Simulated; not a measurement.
# Geometry relaxation of RhPb (part 1 of 2)

System: RhPb (4 atoms in the cell).
Method: DFT with r2SCAN, PAW plane waves, no spin polarisation.

The structure is a generated one, with these elements put on the sites of a known structure type; it need not be a known phase. Figures and captions count atoms from 1; the log counts them from 0 in places.

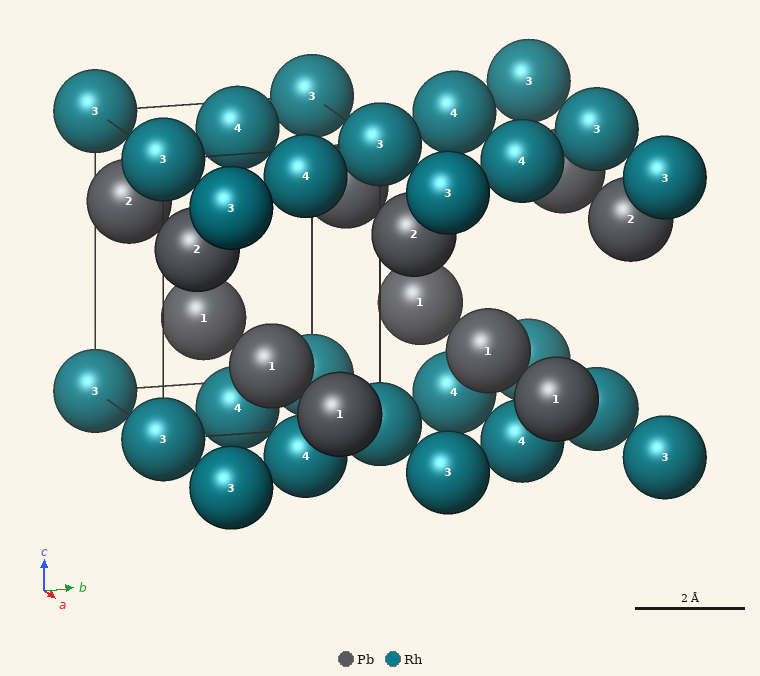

Figure 1. The input geometry (spheres-only view of the cell of the calculation, repeated 2 × 2 × 1, seen slightly off an axis; atoms are numbered from 1 in the order of the input).

Key numbers

| quantity | value |
| --- | --- |
| outcome | converged |
| space group (tolerance 0.01 Å) | P4/nmm (129) |
| electrons treated | 62 |
| free energy | −36671.7346 eV |
| Fermi energy | 12.063 eV |
| pressure | 0.00 GPa |
| final volume | 97.73 Å³ |
| electronic character | metal |
| largest force (length of the vector) at the end | 0.001 eV/Å |
| final cell | a = 3.766 Å, b = 3.766 Å, c = 6.890 Å, α = 90.00°, β = 90.00°, γ = 90.00° |
| hardware | 2 threads of Arm Neoverse V2, 24 GiB of memory available, shared host |
| wall time | 3.7 min (CPU time 7.4 min) |
| peak memory | 0.69 GiB |

Spin–orbit coupling is left out, which matters for Pb.

Input file
```yaml
crystal:
  lattice:
    - [4.193864, 0.0, 0.0]
    - [0.0, 4.193864, 0.0]
    - [0.0, 0.0, 5.299312]
  atoms:
    - { symbol: Pb, position: [0.0, 0.5, 0.2351] }
    - { symbol: Pb, position: [0.5, 0.0, 0.7649] }
    - { symbol: Rh, position: [0.0, 0.0, 0.0] }
    - { symbol: Rh, position: [0.5, 0.5, 0.0] }
  symmetry: { tolerance: 0.0003 }
kpoints:
  mp_grid: { grid: [6, 6, 6], shift: [0, 0, 0] }
magnetization:
  spin_polarized: false
scf:
  occupations: { method: gaussian, width: 0.0317 }
  lower_state_search: "off"
hamiltonian:
  pseudopotentials: { kind: paw }
  xc: r2scan
basis:
  ecutwfc: 500
  fft_grid_basis: typed
relax:
  max_steps: 80
  cell: { p_target: 0.0 }
output:
  forces: true
  stress: true
  eigenvalues: true
  bader: true
  populations: true
  elf: true
  write_potential: true
  volumetric_format: npy
  dos:
    e_range: [-12, 8]
    de: 0.05
    projected: { site_lists: { Pb: [Pb], Rh: [Rh] } }
checkpoint:
  read: saved_state
```

Command:
```bash
dft run input.yaml --threads 2 --pin off --max-ram 2560MiB --backend cpu --events-out ev --progress --plain --runs-dir out
```

Output
```
Engine: dft, aarch64-unknown-linux-gnu
Pseudopotentials: kind: paw
Pseudopotential: Pb, paw, valence charge 14, recommended cutoff 500 eV (meta_gga), Pb.paw
Pseudopotential: Rh, paw, valence charge 17, recommended cutoff 500 eV (meta_gga), Rh.paw
Functional definition: r2SCAN
  parameter k0 = 0.174
  parameter k1 = 0.065
  parameter a1 = 4.9479
  exchange = r2scan_x(k0 = k0, k1 = k1, a1 = a1)
  correlation = r2scan_c
Crystal: 4 atoms, lattice volume = 93.207 Å³
Basis set: ecut = 500 eV, 2355 PW (Γ), exchange–correlation on 128×128×160 points (64 copies of the dense FFT grid, shifted against one another)
Bands: 38, of which v1, the nominal top of the filled ones, is band 31 counted from 1 (30 counted from 0)
Symmetry: 16 space group operations
Space group: P4/nmm (ITA 129), of the structure as read, at distance tolerance 1.4e-3 Å
k-points: 40 of 216
Non-local potential: Pb, projectors of the file, l = 0: 2, l = 1: 2, l = 2: 2, l = 3: 2
Non-local potential: Rh, projectors of the file, l = 0: 3, l = 1: 2, l = 2: 2, l = 3: 1
PAW form: soft (Blöchl's): semilocal exchange-correlation on the pseudo side does not see the compensation charge
PAW frozen core: Pb, regenerated for the run's functional (the file was generated under x = pbe(κ = 0.804, μ = 0.2195149727645171), c = pbe(β = 0.06672455060314922))
PAW frozen core: Rh, regenerated for the run's functional (the file was generated under x = pbe(κ = 0.804, μ = 0.2195149727645171), c = pbe(β = 0.06672455060314922))
PAW one-centre angular grid: Pb, 590 points (default); XC on 160 Gauss nodes
PAW one-centre angular grid: Rh, 590 points (default); XC on 160 Gauss nodes
Initial density: read from a saved state, or passed on in memory by an earlier SCF of this step, an earlier step, the calling program or the single point that the run made first
Initial wavefunctions: pseudopotential atomic-orbital guess
Functional: x = r2scan, c = r2scan; τ floored in thin density (d = 2e-4 eV/Å³)
iter 1 solved again at ethr=2.29e-6 eV; its pass at ethr=3.10e-3 eV (dr2=1.42e-3 eV) is discarded
SCF iter   1: F=-36669.163379 eV  HF=-36669.132377 eV  |F-HF|=3.10e-2  |Δ(HF+E_count)|=         —  Δρ=2.17e-3  dr2=1.35e-3  dr2_τ=9.00e-3  ethr=2.29e-6  ⟨swp⟩=3.1  Hψ=10515  notcnv=0
preconditioner: auto → LDOS  [insulator: Δε(μ)=0.050 eV  Ē_g=13.982 eV  σ=0.032 eV  W_gap=0.73  n_scr=28 (ndim 8)  ℏωp=26.1 eV  f_vac=0.051  D(μ)=2.51/eV (n_scr^D=18)  ε∞_Penn≈4.5  β→1.0]
SCF iter   2: F=-36669.165968 eV  HF=-36669.165817 eV  |F-HF|=1.51e-4  |Δ(HF+E_count)|=   3.34e-2  Δρ=4.25e-4  dr2=8.75e-5  dr2_τ=2.03e-5  ethr=2.19e-6  ⟨swp⟩=2.2  Hψ=3222  notcnv=0
SCF iter   3: F=-36669.165976 eV  HF=-36669.165994 eV  |F-HF|=1.78e-5  |Δ(HF+E_count)|=   1.77e-4  Δρ=1.62e-4  dr2=3.47e-5  dr2_τ=1.10e-6  ethr=1.41e-7  ⟨swp⟩=2.0  Hψ=2430  notcnv=0
SCF iter   4: F=-36669.165994 eV  HF=-36669.165994 eV  |F-HF|=1.22e-8  |Δ(HF+E_count)|=   1.21e-7  Δρ=4.17e-5  dr2=1.92e-6  dr2_τ=2.02e-7  ethr=5.60e-8  ⟨swp⟩=2.0  Hψ=2350  notcnv=0
SCF iter   5: F=-36669.165994 eV  HF=-36669.165995 eV  |F-HF|=4.08e-7  |Δ(HF+E_count)|=   7.35e-7  Δρ=2.59e-5  dr2=6.90e-7  dr2_τ=5.20e-8  ethr=3.09e-9  ⟨swp⟩=2.0  Hψ=2436  notcnv=0
SCF iter   6: F=-36669.165995 eV  HF=-36669.165994 eV  |F-HF|=2.55e-8  |Δ(HF+E_count)|=   1.19e-7  Δρ=6.76e-6  dr2=2.45e-8  dr2_τ=7.13e-9  ethr=1.61e-10  ⟨swp⟩=9.2  Hψ=11675  notcnv=0
SCF 1 converged in 6 iterations: F = -36669.165995 eV  dr2 = 2.45e-8
  greatest PAW one-centre occupation: 1.002 electrons in one spin orbital (limit 2), on the Rh atom at site 3 (counted from 0), in its partial waves of l = 1
relax step   1: F+E_penalty+E_count = -36669.16599452 eV  Δ(F+E_penalty+E_count) = +0.000e0 eV  max|allowed force component| = 5.138e0 eV/Å  Δτ_max = 0.0000 Å  P = +26.961 GPa  Ω = 93.207 Å³  (6 SCF iters, dr2 threshold 1.00e-7 eV, accepted)
Crystal: 4 atoms, lattice volume = 101.647 Å³
Basis set: ecut = 500 eV, 2579 PW (Γ), exchange–correlation on 128×128×160 points (64 copies of the dense FFT grid, shifted against one another)
Initial density: handed on by an earlier stage of this run
Initial wavefunctions: those handed on with the density
iter 1 solved again at ethr=6.76e-4 eV; its pass at ethr=3.10e-3 eV (dr2=4.19e-1 eV) is discarded
SCF iter   1: F=-36670.567195 eV  HF=-36669.450184 eV  |F-HF|=1.12e0  |Δ(HF+E_count)|=         —  Δρ=1.61e-2  dr2=4.19e-1  dr2_τ=2.90e0  ethr=6.76e-4  ⟨swp⟩=1.6  Hψ=8513  notcnv=0
preconditioner: auto → LDOS  [metal: Δε(μ)=0.019 eV  Ē_g=13.073 eV  σ=0.032 eV  W_gap=0.32  n_scr=28 (ndim 8)  ℏωp=25.0 eV  f_vac=0.022  D(μ)=3.08/eV (n_scr^D=20)  β→1.0]
SCF iter   2: F=-36670.444363 eV  HF=-36671.217955 eV  |F-HF|=7.74e-1  |Δ(HF+E_count)|=    1.77e0  Δρ=2.76e-2  dr2=9.61e-1  dr2_τ=4.69e-2  ethr=6.76e-4  ⟨swp⟩=4.2  Hψ=3748  notcnv=0  recentre
preconditioner: auto → Resta (q_TF=auto, 2.513 Å⁻¹)  ε∞=4.6  [insulator: Δε(μ)=0.099 eV  Ē_g=13.145 eV  σ=0.032 eV  W_gap=0.51  n_scr=28 (ndim 8)  ℏωp=25.0 eV  f_vac=0.016  D(μ)=0.69/eV (n_scr^D=0)  ε∞_Penn≈4.6  β→0.5]
SCF iter   3: F=-36670.949516 eV  HF=-36670.961279 eV  |F-HF|=1.18e-2  |Δ(HF+E_count)|=   2.57e-1  Δρ=5.87e-3  dr2=3.51e-2  dr2_τ=7.55e-4  ethr=6.76e-4  ⟨swp⟩=2.4  Hψ=3120  notcnv=0  defer=89
SCF iter   4: F=-36670.962901 eV  HF=-36670.961034 eV  |F-HF|=1.87e-3  |Δ(HF+E_count)|=   2.45e-4  Δρ=2.45e-3  dr2=3.85e-3  dr2_τ=1.61e-4  ethr=5.66e-5  ⟨swp⟩=2.2  Hψ=2338  notcnv=0  defer=91
SCF iter   5: F=-36670.963438 eV  HF=-36670.963487 eV  |F-HF|=4.90e-5  |Δ(HF+E_count)|=   2.45e-3  Δρ=4.49e-4  dr2=3.13e-4  dr2_τ=2.15e-5  ethr=6.21e-6  ⟨swp⟩=2.1  Hψ=2312  notcnv=0  defer=91
SCF iter   6: F=-36670.963499 eV  HF=-36670.963647 eV  |F-HF|=1.48e-4  |Δ(HF+E_count)|=   1.60e-4  Δρ=4.13e-4  dr2=2.15e-4  dr2_τ=8.79e-6  ethr=5.05e-7  ⟨swp⟩=2.0  Hψ=2316  notcnv=0  defer=91
SCF iter   7: F=-36670.963607 eV  HF=-36670.963608 eV  |F-HF|=4.69e-7  |Δ(HF+E_count)|=   3.94e-5  Δρ=3.84e-5  dr2=2.66e-6  dr2_τ=1.67e-7  ethr=3.47e-7  ⟨swp⟩=2.4  Hψ=2290  notcnv=0  defer=91
SCF iter   8: F=-36670.963608 eV  HF=-36670.963608 eV  |F-HF|=2.49e-7  |Δ(HF+E_count)|=   4.78e-7  Δρ=1.87e-5  dr2=5.30e-7  dr2_τ=1.44e-8  ethr=6.45e-10  ⟨swp⟩=16.2  Hψ=12487  notcnv=0
SCF iter   9: F=-36670.963608 eV  HF=-36670.963608 eV  |F-HF|=5.85e-8  |Δ(HF+E_count)|=   1.57e-8  Δρ=7.95e-6  dr2=9.20e-8  dr2_τ=2.49e-9  ethr=6.45e-10  ⟨swp⟩=9.2  Hψ=9641  notcnv=0
SCF 2 converged in 9 iterations: F = -36670.963608 eV  dr2 = 9.20e-8
  greatest PAW one-centre occupation: 1.001 electrons in one spin orbital (limit 2), on the Rh atom at site 3 (counted from 0), in its partial waves of l = 1
relax step   2: F+E_penalty+E_count = -36670.96360830 eV  Δ(F+E_penalty+E_count) = -1.798e0 eV  max|allowed force component| = 9.942e-1 eV/Å  Δτ_max = 0.1950 Å  P = +1.185 GPa  Ω = 101.647 Å³  energy of the carried Pulay correction = -9.782e-4 eV  (9 SCF iters, dr2 threshold 4.00e-7 eV, accepted)
[... from here on the SCF iterations and repeated set-up lines of each step are left out, up to the last step ...]
SCF 3 converged in 8 iterations: F = -36671.277252 eV  dr2 = 2.18e-7
relax step   3: F+E_penalty+E_count = -36671.27725222 eV  Δ(F+E_penalty+E_count) = -3.136e-1 eV  max|allowed force component| = 5.130e-1 eV/Å  Δτ_max = 0.1991 Å  P = -0.389 GPa  Ω = 94.361 Å³  energy of the carried Pulay correction = -1.389e-4 eV  (8 SCF iters, dr2 threshold 4.00e-7 eV, accepted)
SCF 4 converged in 9 iterations: F = -36671.356875 eV  dr2 = 2.40e-8
relax step   4: F+E_penalty+E_count = -36671.35687497 eV  Δ(F+E_penalty+E_count) = -7.962e-2 eV  max|allowed force component| = 5.170e-1 eV/Å  Δτ_max = 0.1962 Å  P = +0.512 GPa  Ω = 87.059 Å³  energy of the carried Pulay correction = +7.702e-4 eV  (9 SCF iters, dr2 threshold 4.00e-7 eV, accepted)
SCF 5 converged in 11 iterations: F = -36671.428234 eV  dr2 = 1.19e-7
relax step   5: F+E_penalty+E_count = -36671.42823362 eV  Δ(F+E_penalty+E_count) = -7.136e-2 eV  max|allowed force component| = 1.789e-1 eV/Å  Δτ_max = 0.0797 Å  P = -1.372 GPa  Ω = 91.109 Å³  energy of the carried Pulay correction = +2.571e-4 eV  (11 SCF iters, dr2 threshold 4.00e-7 eV, accepted)
SCF 6 converged in 7 iterations: F = -36671.498086 eV  dr2 = 3.79e-7
relax step   6: F+E_penalty+E_count = -36671.49808552 eV  Δ(F+E_penalty+E_count) = -6.985e-2 eV  max|allowed force component| = 3.042e-1 eV/Å  Δτ_max = 0.0210 Å  P = -2.183 GPa  Ω = 92.604 Å³  energy of the carried Pulay correction = +7.324e-5 eV  (7 SCF iters, dr2 threshold 4.00e-7 eV, accepted)
SCF 7 converged in 8 iterations: F = -36671.595616 eV  dr2 = 6.48e-8
relax step   7: F+E_penalty+E_count = -36671.59561575 eV  Δ(F+E_penalty+E_count) = -9.753e-2 eV  max|allowed force component| = 9.967e-2 eV/Å  Δτ_max = 0.0404 Å  P = -0.937 GPa  Ω = 92.742 Å³  energy of the carried Pulay correction = +5.644e-5 eV  (8 SCF iters, dr2 threshold 4.00e-7 eV, accepted)
SCF 8 converged in 10 iterations: F = -36671.666654 eV  dr2 = 3.87e-8
relax step   8: F+E_penalty+E_count = -36671.66665430 eV  Δ(F+E_penalty+E_count) = -7.104e-2 eV  max|allowed force component| = 9.152e-2 eV/Å  Δτ_max = 0.0244 Å  P = +0.286 GPa  Ω = 92.299 Å³  energy of the carried Pulay correction = +1.105e-4 eV  (10 SCF iters, dr2 threshold 4.00e-7 eV, accepted)
SCF 9 converged in 7 iterations: F = -36671.702871 eV  dr2 = 1.98e-7
relax step   9: F+E_penalty+E_count = -36671.70287097 eV  Δ(F+E_penalty+E_count) = -3.622e-2 eV  max|allowed force component| = 3.143e-2 eV/Å  Δτ_max = 0.0436 Å  P = +1.224 GPa  Ω = 93.102 Å³  energy of the carried Pulay correction = +1.275e-5 eV  (7 SCF iters, dr2 threshold 4.00e-7 eV, accepted)
SCF 10 converged in 10 iterations: F = -36671.710461 eV  dr2 = 1.92e-7
relax step  10: F+E_penalty+E_count = -36671.71046111 eV  Δ(F+E_penalty+E_count) = -7.590e-3 eV  max|allowed force component| = 1.113e-1 eV/Å  Δτ_max = 0.0350 Å  P = -0.769 GPa  Ω = 96.552 Å³  energy of the carried Pulay correction = -3.980e-4 eV  (10 SCF iters, dr2 threshold 4.00e-7 eV, accepted)
SCF 11 converged in 7 iterations: F = -36671.712808 eV  dr2 = 1.57e-7
relax step  11: F+E_penalty+E_count = -36671.71280836 eV  Δ(F+E_penalty+E_count) = -2.347e-3 eV  max|allowed force component| = 9.141e-3 eV/Å  Δτ_max = 0.0013 Å  P = +0.052 GPa  Ω = 95.717 Å³  energy of the carried Pulay correction = -3.000e-4 eV  (7 SCF iters, dr2 threshold 4.00e-7 eV, accepted)
SCF 12 converged in 6 iterations: F = -36671.712815 eV  dr2 = 2.61e-9
relax step  12: F+E_penalty+E_count = -36671.71281485 eV  Δ(F+E_penalty+E_count) = -6.482e-6 eV  max|allowed force component| = 1.866e-3 eV/Å  Δτ_max = 0.0007 Å  P = -0.007 GPa  Ω = 95.741 Å³  energy of the carried Pulay correction = -3.028e-4 eV  (6 SCF iters, dr2 threshold 9.10e-9 eV, accepted)
SCF 13 converged in 7 iterations: F = -36671.727761 eV  dr2 = 3.27e-11
relax step  13: F+E_penalty+E_count = -36671.72776143 eV  Δ(F+E_penalty+E_count) = -1.495e-2 eV  max|allowed force component| = 3.637e-3 eV/Å  Δτ_max = 0.0000 Å  P = +0.255 GPa  Ω = 95.741 Å³  stress off target by 7.58e-1 GPa  SCF on the basis re-selected at this cell (its energy is not comparable with the rows above)  (7 SCF iters)
SCF 14 converged in 6 iterations: F = -36671.732927 eV  dr2 = 8.56e-8
relax step  14: F+E_penalty+E_count = -36671.73292698 eV  Δ(F+E_penalty+E_count) = -5.166e-3 eV  max|allowed force component| = 5.099e-3 eV/Å  Δτ_max = 0.0166 Å  P = +0.127 GPa  Ω = 96.715 Å³  energy of the carried Pulay correction = -6.592e-5 eV  (6 SCF iters, dr2 threshold 4.00e-7 eV, accepted)
SCF 15 converged in 6 iterations: F = -36671.734442 eV  dr2 = 2.67e-7
relax step  15: F+E_penalty+E_count = -36671.73444163 eV  Δ(F+E_penalty+E_count) = -1.515e-3 eV  max|allowed force component| = 3.259e-3 eV/Å  Δτ_max = 0.0179 Å  P = +0.044 GPa  Ω = 97.744 Å³  energy of the carried Pulay correction = -1.412e-4 eV  (6 SCF iters, dr2 threshold 3.44e-7 eV, accepted)
SCF 16 converged in 6 iterations: F = -36671.734472 eV  dr2 = 1.83e-9
relax step  16: F+E_penalty+E_count = -36671.73447171 eV  Δ(F+E_penalty+E_count) = -3.008e-5 eV  max|allowed force component| = 1.086e-3 eV/Å  Δτ_max = 0.0012 Å  P = -0.005 GPa  Ω = 97.726 Å³  energy of the carried Pulay correction = -1.420e-4 eV  (6 SCF iters, dr2 threshold 1.12e-8 eV, accepted)
Basis set: ecut = 500 eV, 2473 PW (Γ), exchange–correlation on 120×120×216 points (64 copies of the dense FFT grid, shifted against one another)
iter 1 solved again at ethr=3.53e-8 eV; its pass at ethr=3.10e-3 eV (dr2=2.19e-5 eV) is discarded
SCF iter   1: F=-36671.734632 eV  HF=-36671.731093 eV  |F-HF|=3.54e-3  |Δ(HF+E_count)|=         —  Δρ=5.13e-4  dr2=4.73e-6  dr2_τ=1.28e-6  ethr=3.53e-8  ⟨swp⟩=3.9  Hψ=11303  notcnv=0
preconditioner: auto → LDOS  [metal: Δε(μ)=0.012 eV  Ē_g=12.952 eV  σ=0.032 eV  W_gap=0.21  n_scr=28 (ndim 8)  ℏωp=25.5 eV  f_vac=0.024  D(μ)=5.22/eV (n_scr^D=46)  β→1.0]
SCF iter   2: F=-36671.734648 eV  HF=-36671.734647 eV  |F-HF|=1.05e-7  |Δ(HF+E_count)|=   3.55e-3  Δρ=1.80e-5  dr2=1.75e-7  dr2_τ=1.59e-8  ethr=7.62e-9  ⟨swp⟩=2.0  Hψ=2641  notcnv=0
SCF iter   3: F=-36671.734648 eV  HF=-36671.734648 eV  |F-HF|=3.07e-8  |Δ(HF+E_count)|=   2.07e-7  Δρ=9.03e-6  dr2=5.90e-8  dr2_τ=6.71e-9  ethr=2.83e-10  ⟨swp⟩=2.0  Hψ=2750  notcnv=0
SCF iter   4: F=-36671.734648 eV  HF=-36671.734648 eV  |F-HF|=5.53e-10  |Δ(HF+E_count)|=   1.76e-9  Δρ=2.31e-6  dr2=1.85e-9  dr2_τ=2.46e-10  ethr=9.52e-11  ⟨swp⟩=2.0  Hψ=2424  notcnv=0
SCF iter   5: F=-36671.734648 eV  HF=-36671.734648 eV  |F-HF|=6.55e-11  |Δ(HF+E_count)|=  1.75e-10  Δρ=4.07e-7  dr2=2.90e-10  dr2_τ=1.24e-11  ethr=2.98e-12  ⟨swp⟩=2.0  Hψ=2528  notcnv=0
SCF iter   6: F=-36671.734648 eV  HF=-36671.734648 eV  |F-HF|=1.46e-11  |Δ(HF+E_count)|=  8.00e-11  Δρ=1.51e-7  dr2=4.40e-11  dr2_τ=7.83e-13  ethr=1.00e-12  ⟨swp⟩=2.4  Hψ=2078  notcnv=0
SCF iter   7: F=-36671.734648 eV  HF=-36671.734648 eV  |F-HF|=7.28e-12  |Δ(HF+E_count)|=  2.91e-11  Δρ=4.37e-8  dr2=2.19e-12  dr2_τ=1.19e-13  ethr=1.00e-12  ⟨swp⟩=6.3  Hψ=6653  notcnv=0
SCF 17 converged in 7 iterations: F = -36671.734648 eV  dr2 = 2.19e-12
relax step  17: F+E_penalty+E_count = -36671.73464769 eV  Δ(F+E_penalty+E_count) = -1.760e-4 eV  max|allowed force component| = 1.075e-3 eV/Å  Δτ_max = 0.0000 Å  P = -0.005 GPa  Ω = 97.726 Å³  stress off target by 9.86e-3 GPa  SCF on the basis re-selected at this cell (its energy is not comparable with the rows above)  (7 SCF iters)
```

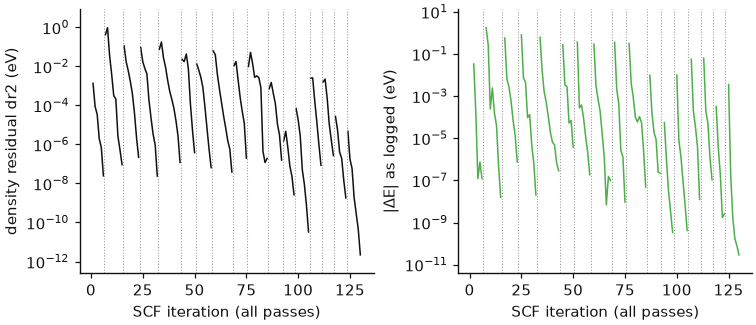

Figure 2. Convergence of the self-consistent field: density residual dr2 and size of the energy change against the SCF iteration. The dotted lines part the SCF passes of the relaxation: geometry steps, rejected trials and re-solves on a re-selected basis. The 17 passes take 6 to 11 iterations each, 130 in all.

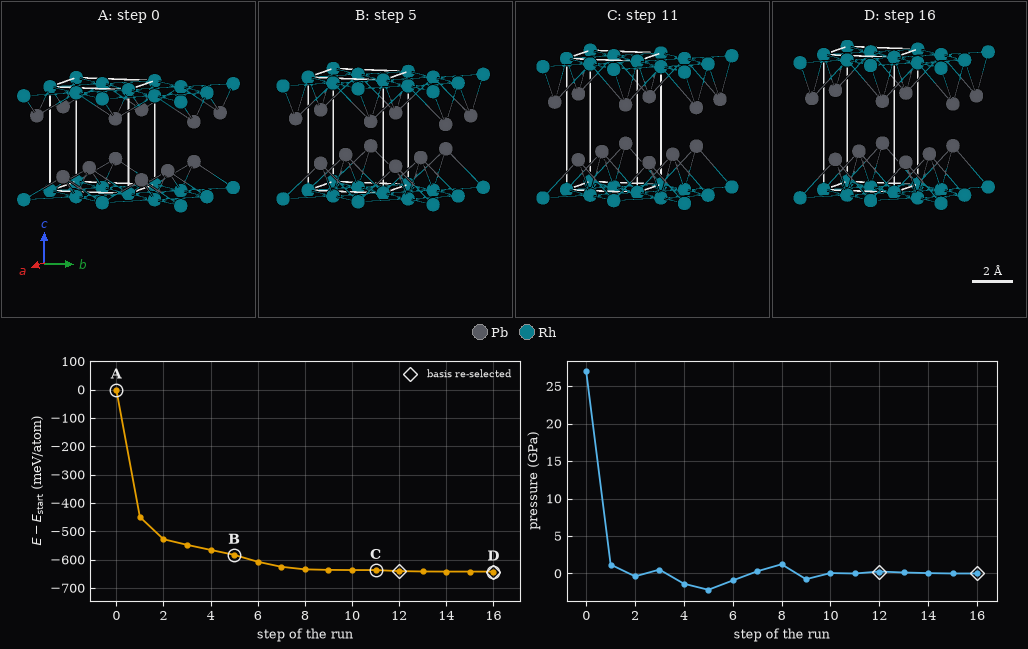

Figure 3. Frames of the relaxation (ball-and-stick view of the cell of the calculation, repeated 2 × 2 × 1, seen slightly off an axis) above the curves, on which the letters mark them (the first geometry is step 0 here and step 1 in the log).
